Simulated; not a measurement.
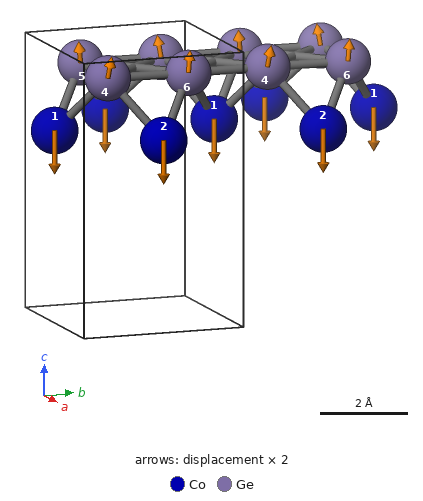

This is a relaxation of solid CoGe₂ (a generated structure, set up in P4bm) (coarse preliminary run). The starting structure is drawn; orange arrows show the displacements (the part carried along by the change of the cell is left out), magnified 2 times.

The picture is a ball-and-stick view of the cell of the calculation, repeated 1 × 2 × 1 with one cell outlined, seen slightly off an axis.

These are results of DFT PBE, scalar-relativistic, plane waves, PAW, not measurements. Set-up: plane-wave cutoff 420 eV; k-point mesh 4 × 4 × 4; occupations gaussian; smearing width 0.1 eV; collinear spin; cell and atoms relaxed; force threshold 0.04 eV/Å; at most 70 steps.

### Which element moves most?

Cobalt: up to 0.52 Å, against 0.26 Å for germanium.

### What happened in the run?

Over 30 accepted moves (34 points after the start) the energy falls by 5829 meV per atom. The largest force component goes from 20 to 0.00069 eV/Å. The pressure goes from 166.80 to 0.03 GPa. At 4 points the geometry stayed and the basis and grid were re-selected for the new cell (energy shift of 208 meV per atom at most each time). The largest moves relative to the cell, 0.52 Å, are those of Co atoms. Largest moves by element: Co 0.52 Å, Ge 0.26 Å. Cell: a = b 3.910 → 5.945 Å (+52.0 %), c 6.451 → 2.671 Å (−58.6 %). Volume −4.3 %. Some distances before and after: Ge–Ge 6.451 → 2.671 Å, Co–Co 6.451 → 2.671 Å, Co–Ge 5.303 → 2.491 Å, Ge–Ge 2.699 → 4.204 Å. Among the angles between lasting bonds that change: Ge–Co–Ge 90.4° → 115.1°, Co–Ge–Co 91.8° → 115.1°, Ge–Co–Ge 93.1° → 115.1°. The space group (tolerance 0.01 Å) goes from P4bm (No. 100) to P4/mmm (No. 123). The program noted that the starting moments weren't kept. Cost: 6.9 min on 1 thread of AMD EPYC 9R45 96-Core Processor (Zen 5) (shared host), peak memory 0.51 GiB.

Limits of the set-up: the k-point mesh is coarse for a cell with partly filled bands.
